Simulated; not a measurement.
**Single-point calculation, with input and output: RbGdS2 (part 4 of 4)**

The same run, continued: RbGdS2 (slab, 8 atoms in the cell); DFT PBE, scalar-relativistic, plane waves, PAW, spin-polarised; cutoff 420 eV, 4×4×1 k-mesh, Gaussian smearing of 0.05 eV, collinear spins. It belongs to a series of runs on one base structure; here: k mesh: [4, 4, 1].

Geometry of the input (Å; fractional positions):
```
4.1317  0.0000  0.0000
-2.0659  3.5782  0.0000
0.0000  0.0000  27.9905
Rb 0.3333  0.6667  0.2679
S  0.0000  0.0000  0.3522
Gd 0.6667  0.3333  0.4050
S  0.3333  0.6667  0.4579
Rb 0.0000  0.0000  0.5421
S  0.6667  0.3333  0.6263
Gd 0.3333  0.6667  0.6792
S  0.0000  0.0000  0.7321
```

Output, continued:
```
  k-point 0 ↑: bands = ["-43.5928", "-41.9779", "-26.7669", "-25.0562", "-21.0952", "-20.9213", "-20.9213", "-19.4568", "-19.3005", "-19.3005", "-11.4004", "-10.7521", "-10.6954", "-10.6954", "-10.2242", "-9.7941", "-9.0183", "-9.0183", "-8.7758", "-8.3103", "-3.1179", "-3.1179", "-3.0981", "-3.0589", "-3.0412", "-3.0412", "-2.9830", "-2.4697", "-1.5559", "-1.5559", "-1.5390", "-1.5285", "-1.5285", "-1.5024", "-1.4802", "-1.4802", "-1.4307", "-0.7989", "-0.3624", "0.0834", "0.0834", "0.2114", "0.2114", "1.5684", "1.6958", "2.0528", "2.0528", "3.5262", "3.5262", "3.6171", "3.7867", "4.6423", "5.2231", "5.2231", "5.3542", "5.4779"]
  k-point 1 ↑: bands = ["-43.5891", "-41.9742", "-26.7481", "-25.0366", "-21.0713", "-21.0238", "-20.9422", "-19.4339", "-19.4021", "-19.3213", "-11.2346", "-10.8930", "-10.7498", "-10.5929", "-10.2816", "-9.7016", "-9.1228", "-9.0755", "-8.7686", "-8.3434", "-3.1186", "-3.0938", "-3.0866", "-3.0621", "-3.0424", "-3.0358", "-3.0193", "-2.1149", "-1.8910", "-1.5575", "-1.5325", "-1.5226", "-1.4967", "-1.4818", "-1.4786", "-1.4644", "-1.3433", "-1.1244", "-0.4596", "-0.2891", "-0.2521", "-0.1192", "0.2338", "0.9073", "1.6496", "1.8738", "2.2492", "3.0027", "4.3529", "4.4260", "4.4694", "4.7066", "5.2364", "5.4883", "5.8779", "5.9339"]
  k-point 2 ↑: bands = ["-43.5855", "-41.9706", "-26.7291", "-25.0168", "-21.1260", "-21.0438", "-20.9629", "-19.5046", "-19.4061", "-19.3420", "-11.3173", "-10.8133", "-10.8030", "-10.5364", "-10.2819", "-9.6187", "-9.1812", "-9.1315", "-8.8649", "-8.2225", "-3.1096", "-3.0834", "-3.0592", "-3.0485", "-3.0190", "-3.0160", "-3.0056", "-2.7273", "-1.6556", "-1.5511", "-1.5228", "-1.4953", "-1.4903", "-1.4617", "-1.4556", "-1.4540", "-1.3270", "-1.2132", "-1.0740", "-0.5597", "-0.4199", "-0.0698", "0.2318", "0.8416", "1.5008", "1.5284", "2.4687", "3.8101", "4.0602", "4.3469", "4.9868", "5.2076", "5.2210", "5.8820", "6.2828", "6.4041"]
  k-point 3 ↓: bands = ["-40.5396", "-38.9226", "-26.7548", "-25.0180", "-18.9470", "-18.8650", "-18.8235", "-17.3209", "-17.2241", "-17.1933", "-11.2502", "-10.9624", "-10.8259", "-10.3849", "-10.3185", "-9.6598", "-9.2015", "-9.1029", "-8.8826", "-8.4697", "-2.1761", "-1.7217", "-1.3905", "-1.1592", "-0.9031", "-0.6726", "-0.5432", "-0.1969", "0.0360", "0.5962", "1.0691", "1.2832", "2.1005", "2.1201", "2.1420", "2.1552", "2.1705", "2.2060", "2.2370", "3.0487", "3.6662", "3.6879", "3.7078", "3.7353", "3.7400", "3.7759", "3.8238", "3.8978", "4.5282", "4.6388", "5.5264", "5.6425", "5.8024", "6.0279", "6.2742", "6.4663"]
--- Löwdin populations: 8 sites ---
  site symbol       q [e]    m [muB]
     0     Rb      8.4763    -0.2339
     1      S      6.6918    -0.0122
     2     Gd     17.3616     6.9616
     3      S      6.6180     0.0008
     4     Rb      8.2574    -0.0013
     5      S      6.6216    -0.1278
     6     Gd     17.3615     6.9949
     7      S      6.3212    -0.3146
  spilling = 0.003728 (of n_electrons = 78.000000)
```

File populations.tsv:
```
# site	symbol	l	j	q_up	q_dn
# orbitals = lowdin
# n_electrons = 78.000000
# spilling = 0.003728
# projection_atom_Gd: [Kr 4d10] 4f7 5s2 5p6 5d1 6s2
0	Rb	0_4S	-	0.987773	0.988524
0	Rb	0_5S	-	0.145723	0.375091
0	Rb	1_4P	-	2.987693	2.991466
1	S	0_3S	-	0.862618	0.869781
1	S	1_3P	-	2.477196	2.482230
2	Gd	0_5S	-	0.989655	0.992025
2	Gd	0_6S	-	0.234817	0.225438
2	Gd	1_5P	-	2.996167	2.993190
2	Gd	2_5D	-	0.944541	0.841520
2	Gd	3_4F	-	6.996401	0.147811
3	S	0_3S	-	0.859512	0.859623
3	S	1_3P	-	2.449873	2.448963
4	Rb	0_4S	-	0.983808	0.983696
4	Rb	0_5S	-	0.156329	0.157364
4	Rb	1_4P	-	2.987930	2.988260
5	S	0_3S	-	0.860985	0.862347
5	S	1_3P	-	2.385908	2.512330
6	Gd	0_5S	-	0.990575	0.992502
6	Gd	0_6S	-	0.233894	0.218470
6	Gd	1_5P	-	2.994866	2.993713
6	Gd	2_5D	-	0.969898	0.834394
6	Gd	3_4F	-	6.988967	0.144181
7	S	0_3S	-	0.880784	0.882930
7	S	1_3P	-	2.122542	2.434947
```

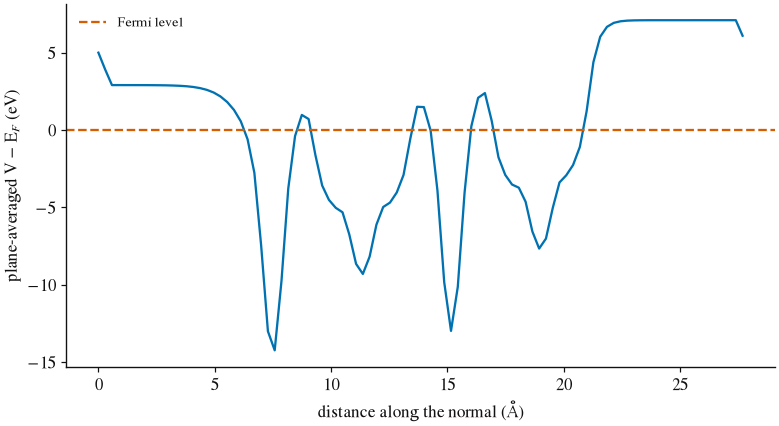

Plane average of the electrostatic potential energy of an electron across the cell, from the Fermi level. The vacuum level lies 7.10 eV above the Fermi level on the upper side and 2.90 eV on the lower.

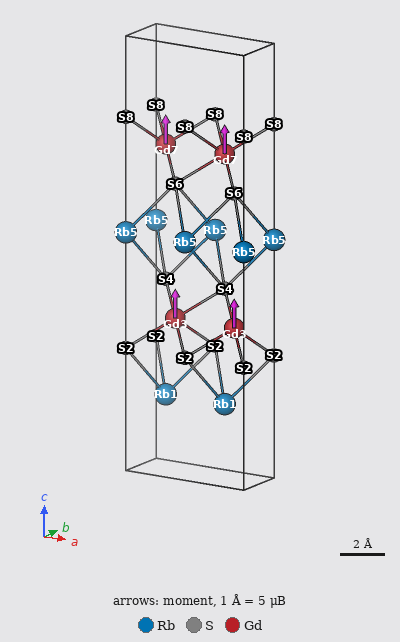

Magnetic moments of the sites as pink arrows (ball-and-stick view of the 2 × 1 repeat of the cell, with the vacuum cut short, seen slightly off an axis; atoms are numbered from 1 in the order of the input); small moments hardly show. The run is collinear, so the axis drawn is arbitrary. Site moments: Gd7 (6.89 μB); Gd3 (6.88 μB); S8 (−0.25 μB); S6 (−0.10 μB). They are counted near the atoms and needn't add up to the moment of the cell.

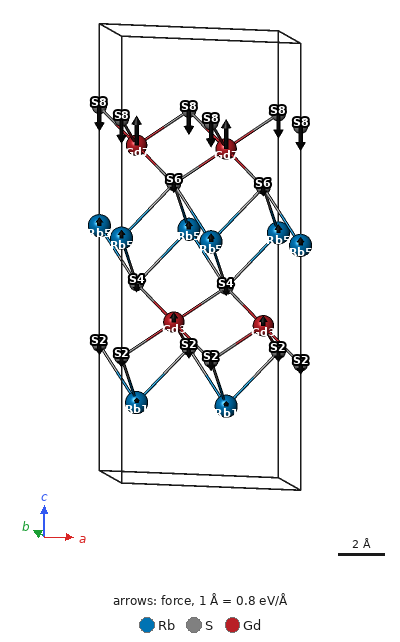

Forces on the atoms as black arrows (ball-and-stick view of the 2 × 1 repeat of the cell, with the vacuum cut short, seen slightly off an axis; atoms are numbered from 1 in the order of the input). The largest act on Gd7 (1.07 eV/Å); S8 (0.89 eV/Å); S2 (0.38 eV/Å); Gd3 (0.36 eV/Å), among others. The geometry is not a stationary point of this energy.

Time and hardware: the PBE single point behind this (8 atoms in its input) took 32 s of wall time on 2 threads of AMD EPYC 9R45 (Zen 5), with a peak memory of 0.93 GiB. Command: `dft run input.yaml --threads 2 --pin off --max-ram 5632MiB --backend cpu --events-out ev --progress --plain --runs-dir out`. The host was shared with other jobs. The program was a development build.
